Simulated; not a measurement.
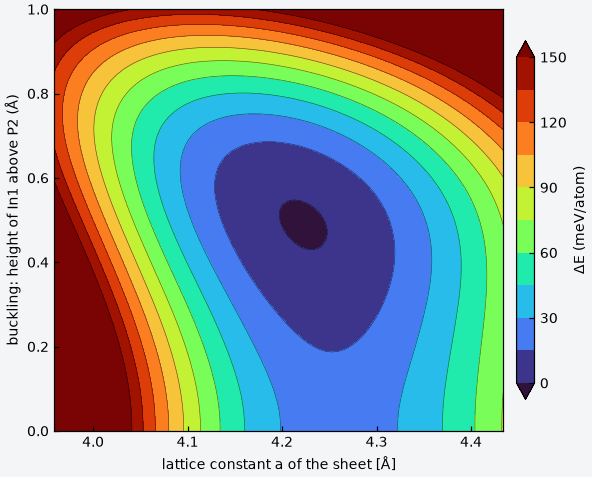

Energy landscape of a two-dimensional sheet of InP of the honeycomb type (2 atoms in the cell). The lattice constant and the buckling of a sheet are varied, nothing relaxed. Coordinates scanned: (1) lattice constant a of the sheet (both vectors scaled alike); (2) buckling: height of In1 above P2. The scan uses an 8 × 8 grid. Points are written as (first, second). Energies are in meV/atom, from the lowest grid point. These are results of an electronic-structure code, DFT PBE, scalar-relativistic, plane waves, PAW, not measurements. Settings: cutoff 420 eV, k-mesh 9×9×1, gaussian smearing 0.02 eV, no spin polarisation.

The picture shows filled contours, one colour for all values above the top of the scale. Between grid points the surface is interpolated. 

Question: Describe this landscape.

Answer: The lowest grid point is at (4.230 Å, 0.429 Å). No other kind of well shows on this grid. The highest grid point, (3.959 Å, 0.000 Å), lies 285 meV/atom above the lowest. Round the minimum the valley is somewhat tilted: raising the first coordinate shifts the best value of the second coordinate downwards (coupling k₁₂/√(k₁₁k₂₂) about 0.4).

Each point was launched as `dft run input.yaml --threads 1 --pin off --max-ram 3072MiB --backend cpu --events-out ev --progress --plain --runs-dir out`. Time for the 64 points that were run: 11 min on 1 thread of Arm Neoverse V1 (shared host).

PAW datasets: the set soft_1.
